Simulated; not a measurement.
# ZrB (Pmm2): a series of runs, part 2 of 2

### 4 Single point, PBE

The input, input.yaml:

```yaml
crystal:
  lattice:
    - [3.30628789, 0.0, 0.0]
    - [0.0, 3.35484189, 0.0]
    - [0.0, 0.0, 2.94334259]
  atoms:
    - { symbol: Zr, position: [0.0, 0.5, 0.14302014] }
    - { symbol: B, position: [0.5, 0.0, 0.76846692] }
hamiltonian:
  xc: pbe
  pseudopotentials: { kind: paw }
kpoints:
  mp_grid: { grid: [8, 8, 9] }
scf:
  occupations: { method: gaussian, width: 0.015 }
output:
  forces: true
  stress: true
  eigenvalues: true
```

Potentials or basis: built-in PAW.

The run is started by

```bash
dft run input.yaml --threads 2 --pin off --max-ram 5632MiB --backend cpu --events-out ev --progress --plain --runs-dir out
```

What it wrote:

```text
Warning: RAYON_NUM_THREADS=2 ignored (pool sized by the plan → 2); use --threads N
Engine: dft, x86_64-unknown-linux-gnu
Pseudopotentials: kind: paw
Pseudopotential: Zr, paw, valence charge 12, recommended cutoff 420 eV (normal), Zr.paw
Pseudopotential: B, paw, valence charge 3, recommended cutoff 420 eV (normal), B.paw
Functional definition: PBE
  parameter kappa = 0.804
  parameter beta = 0.06672455060314922
  exchange = pbe_x(kappa = kappa, mu = beta*pi^2/3)
  correlation = pbe_c(beta = beta)
Crystal: 2 atoms, lattice volume = 32.648 Å³
Basis set: ecut = 420 eV, 657 PW (Γ), exchange–correlation on 48×48×40 points (8 copies of the dense FFT grid, shifted against one another)
Bands: 12, of which v1, the nominal top of the filled ones, is band 8 counted from 1 (7 counted from 0)
Symmetry: 4 space group operations
Space group: Pmm2 (ITA 25), of the structure as read, at distance tolerance 3.2e-5 Å
k-points: 125 of 576 (time reversal used)
Non-local potential: Zr, projectors of the file, l = 0: 3, l = 1: 2, l = 2: 2, l = 3: 2
Non-local potential: B, projectors of the file, l = 0: 2, l = 1: 2, l = 2: 1
PAW form: soft (Blöchl's): semilocal exchange-correlation on the pseudo side does not see the compensation charge
PAW one-centre angular grid: Zr, 590 points (default); XC on 64 Gauss nodes
PAW one-centre angular grid: B, 110 points (default); XC on 64 Gauss nodes
Initial density: superposition of atomic densities (neutral atoms: chi_scale 0, normalization atom), corrected by the library's trained network
Initial wavefunctions: pseudopotential atomic-orbital guess
Functional: x = pbe(κ = 0.804, μ = 0.2195149727645171), c = pbe(β = 0.06672455060314922)
SCF iter   1: F=—  HF=-4339.253230 eV  |F-HF|=—  |Δ(HF+E_count)|=         —  Δρ=6.74e-3  dr2=1.27e-2  ethr=1.77e-3  ⟨swp⟩=5.5  Hψ=7681  notcnv=0
preconditioner: auto → none  [metal: Δε(μ)=0.006 eV  Ē_g=6.197 eV  σ=0.015 eV  W_gap=0.22  n_scr=6 (ndim 8)  ℏωp=17.2 eV  f_vac=0.000  D(μ)=2.47/eV (n_scr^D=26)  sad-step TF]
SCF iter   2: F=—  HF=-4339.251962 eV  |F-HF|=—  |Δ(HF+E_count)|=   1.27e-3  Δρ=4.17e-3  dr2=5.48e-3  ethr=8.48e-5  ⟨swp⟩=1.4  Hψ=2554  notcnv=0
SCF iter   3: F=—  HF=-4339.251323 eV  |F-HF|=—  |Δ(HF+E_count)|=   6.39e-4  Δρ=6.08e-4  dr2=6.77e-5  ethr=3.66e-5  ⟨swp⟩=2.8  Hψ=2721  notcnv=0  defer=41
SCF iter   4: F=—  HF=-4339.251318 eV  |F-HF|=—  |Δ(HF+E_count)|=   4.41e-6  Δρ=1.34e-4  dr2=3.92e-6  ethr=4.52e-7  ⟨swp⟩=2.1  Hψ=2239  notcnv=0  defer=48
SCF iter   5: F=—  HF=-4339.251319 eV  |F-HF|=—  |Δ(HF+E_count)|=   9.80e-7  Δρ=3.60e-5  dr2=3.72e-7  ethr=2.61e-8  ⟨swp⟩=2.5  Hψ=2183  notcnv=0  defer=48
SCF iter   6: F=-4339.251319 eV  HF=-4339.251319 eV  |F-HF|=1.23e-8  |Δ(HF+E_count)|=   2.06e-8  Δρ=9.77e-6  dr2=2.59e-8  ethr=6.67e-10  ⟨swp⟩=5.6  Hψ=6210  notcnv=0
SCF 1 converged in 6 iterations: F = -4339.251319 eV  dr2 = 2.59e-8
SCF converged after 6 iterations
Free energy (F): -4339.251319 eV
Harris-Foulkes:  -4339.251319 eV  (|F-HF|=1.23e-8)
Internal energy: -4339.251012 eV  (E = F + TS)
E sigma→0 (E₀):  -4339.251166 eV
Entropy (-TS):   -0.000307 eV (-0.154 meV/atom)
Fermi energy:    11.811478 eV
--- Per-component energies (eV) ---
  E_band       = -103.092985
  E_kinetic    = 372.190256
  E_local      = -697.200485  (includes V_loc(G=0)·N_el)
  E_nonlocal   = 92.129450
  E_hartree    = 218.944829
  E_xc         = -191.052209
  E_vxc        = -225.495961  (∫ρ·V_xc dr)
  E_paw        = -3032.198747  (= ΣΔE_a)
  E_vpaw       = -82.603665  (= ΣTr[D̂ρ^β])
  E_aug_tail   = 0.000022  (compensation charges beyond the density's cutoff)
  E_ewald      = -1102.064129
  E_smearing   = -0.000307  (= −TS)
  E_closure    = 0.000000  (closes the sum)
  Σ components = -4339.251319   (vs F -4339.251319, Δ=0.00e0)
--- Forces (eV/Å), atoms counted from 1 ---
  atom   1  Zr     0.00000000    -0.00000000     0.20512514
  atom   2  B      0.00000000    -0.00000000    -0.20514366
  max |Σ_I F_I| component: 1.85e-5 eV/Å
--- Stress (GPa, compression-positive) ---
      -15.921577       0.000000      -0.000000
        0.000000     -15.324807       0.000000
       -0.000000       0.000000     -17.532311
  P = ⅓ Tr σ = -16.2596 GPa (-162.596 kbar)
--- Band table (eV; the first three rows and the last of 125) ---
  k-point 0: bands = ["-37.0087", "-14.8835", "-14.8691", "-14.4602", "2.9688", "10.1097", "10.4498", "13.2550", "13.4527", "15.0059", "16.3378", "16.3776"]
  k-point 1: bands = ["-36.9945", "-14.8698", "-14.8557", "-14.5941", "3.1903", "10.3216", "10.5707", "12.9681", "13.1688", "15.0681", "15.6535", "16.5105"]
  k-point 2: bands = ["-36.9582", "-14.9219", "-14.8350", "-14.8215", "3.8147", "10.3528", "10.9032", "12.3067", "12.5111", "15.1778", "15.2316", "16.9026"]
  k-point 124: bands = ["-36.8313", "-15.3855", "-15.0893", "-15.0489", "7.3110", "8.2967", "8.3326", "9.7804", "16.7011", "16.7437", "16.9580", "17.4055"]
```

Wall time 4.2 s (2 threads of Intel Xeon at 2.50GHz (Skylake/Cascade Lake), shared host); peak memory 0.38 GiB.

Results:

* Free energy: -4339.2513 eV
* Pressure: -16.3 GPa
* Largest force: 0.205 eV/Å
* Band gap on the k mesh: none (metal or under the smearing width)

Forces on the atoms (eV/Å):
```
Zr   0.000  0.000  0.205
B    0.000  0.000 -0.205
```

Caveat: so large a pressure means that the cell lies far from this level's equilibrium, or that cutoff or potentials fall short.

### 5 Single point, PBE

Changes to input.yaml since step 4:

```diff
@@ -14,3 +14,3 @@
 scf:
-  occupations: { method: gaussian, width: 0.015 }
+  occupations: { method: gaussian, width: 0.016 }
 output:
@@ -19 +19,5 @@
   eigenvalues: true
+  write_density: true
+  write_potential: true
+  elf: true
+  volumetric_format: npy
```

The run is started by

```bash
dft run input.yaml --threads 2 --pin off --max-ram 5632MiB --backend cpu --events-out ev --progress --plain --runs-dir out
```

Wall time 5.8 s (2 threads of Intel Xeon at 2.50GHz (Skylake/Cascade Lake), shared host); peak memory 0.39 GiB.

Results (log left out):

```yaml
Free_energy: -4339.2513 eV
Pressure: -16.3 GPa
Largest_force: 0.206 eV/Å
Band_gap_on_the_k_mesh: none (metal or under the smearing width)
```

Forces in eV/Å, atoms in the order of the input:
```
Zr   0.000  0.000  0.205
B    0.000  0.000 -0.206
```

Stress tensor (GPa, compression positive):
```
-15.93   0.00   0.00
  0.00 -15.32   0.00
  0.00   0.00 -17.52
```

Levels at points of the mesh, in eV from the Fermi level:
```csv
k point,band 4,band 5,band 6,band 7,band 8,band 9,band 10,band 11,band 12
"(0.00, 0.00, 0.00)",-26.27,-8.84,-1.70,-1.36,1.44,1.64,3.19,4.53,4.57
"(0.00, -0.50, 0.00)",-26.24,-6.37,-4.67,-0.91,-0.91,1.81,4.24,4.63,5.69
"(-0.50, 0.00, 0.00)",-26.24,-6.28,-4.64,-1.12,-0.87,1.81,4.53,4.58,5.67
"(-0.50, -0.50, 0.00)",-26.21,-6.84,-1.75,-1.68,-1.12,3.16,3.23,3.95,4.83
```

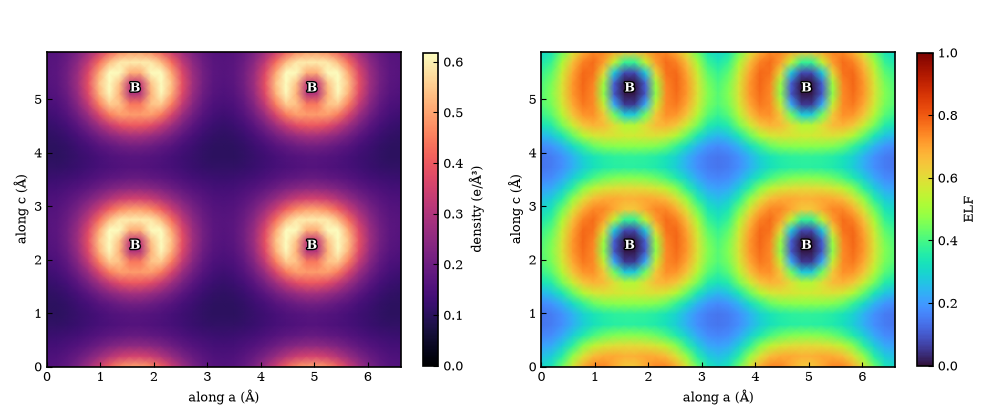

Density (left) and ELF (right) in the ac plane at y = 0.000 (fractional), which holds B. Only atoms in the plane are labelled. Both are smooth PAW fields of the valence electrons: close to the nuclei they are not physical.

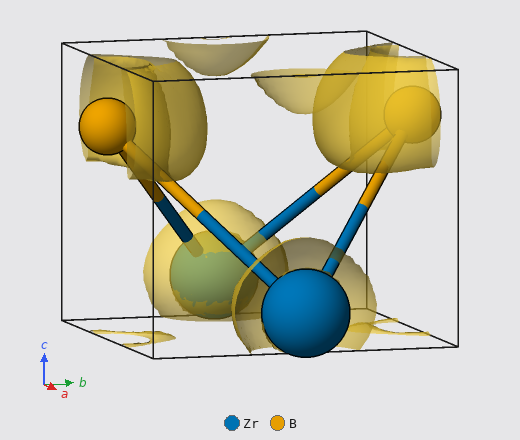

Surface of ELF = 0.74, just under the lower of the main maxima, in one cell; it is cut at the cell's faces.

ELF peaks at 0.80 beside B, off the lines to its neighbours, 0.8 Å from B.

Caveat: so large a pressure means that the cell lies far from this level's equilibrium, or that cutoff or potentials fall short.

### 6 Single point, PBE

Changes to input.yaml since step 5:

```diff
@@ -14,3 +14,3 @@
 scf:
-  occupations: { method: gaussian, width: 0.016 }
+  occupations: { method: gaussian, width: 0.017 }
 output:
@@ -19,5 +19 @@
   eigenvalues: true
-  write_density: true
-  write_potential: true
-  elf: true
-  volumetric_format: npy
```

Potentials or basis: built-in PAW.

The run is started by

```bash
dft run input.yaml --threads 2 --pin off --max-ram 5632MiB --backend cpu --events-out ev --progress --plain --runs-dir out
```

Wall time 4.2 s (2 threads of Intel Xeon at 2.50GHz (Skylake/Cascade Lake), shared host); peak memory 0.38 GiB.

It converged, with:

```yaml
Free_energy: -4339.2514 eV
Pressure: -16.3 GPa
Largest_force: 0.206 eV/Å
Band_gap_on_the_k_mesh: none (metal or under the smearing width)
```

Forces on the atoms (eV/Å):
```
Zr   0.000  0.000  0.206
B    0.000  0.000 -0.206
```

Stress tensor (GPa, compression positive):
```
-15.95   0.00   0.00
  0.00 -15.31   0.00
  0.00   0.00 -17.51
```

Levels at points of the mesh, in eV from the Fermi level:
```csv
k point,band 5,band 6,band 7,band 8,band 9,band 10,band 11,band 12
"(0.00, 0.00, 0.00)",-8.84,-1.70,-1.36,1.44,1.64,3.19,4.53,4.57
"(0.00, -0.50, 0.00)",-6.37,-4.67,-0.91,-0.91,1.81,4.24,4.63,5.69
"(-0.50, 0.00, 0.00)",-6.28,-4.64,-1.12,-0.86,1.81,4.53,4.58,5.67
"(-0.50, -0.50, 0.00)",-6.84,-1.75,-1.68,-1.12,3.16,3.23,3.95,4.83
```

Caveat: so large a pressure means that the cell lies far from this level's equilibrium, or that cutoff or potentials fall short.

### 7 The runs side by side

```csv
smearing,gap on the mesh (eV),pressure (GPa),largest force (eV/Å)
gaussian 0.013 eV,none,-16.3,0.20
gaussian 0.014 eV,none,-16.3,0.20
gaussian 0.015 eV,none,-16.3,0.21
gaussian 0.016 eV,none,-16.3,0.21
gaussian 0.017 eV,none,-16.3,0.21
```

Alike in all rows: task single point; level PBE; potentials or basis built-in PAW; no spin polarisation; cell as given; k mesh 8 × 8 × 9; cutoff (eV) 420.

Every run on the cell as given and a fine mesh finds a metal.

Caveats: so large a pressure means that the cell lies far from this level's equilibrium, or that cutoff or potentials fall short.

Total energies depend on the potentials used, so only differences within one code and one set of settings carry meaning.
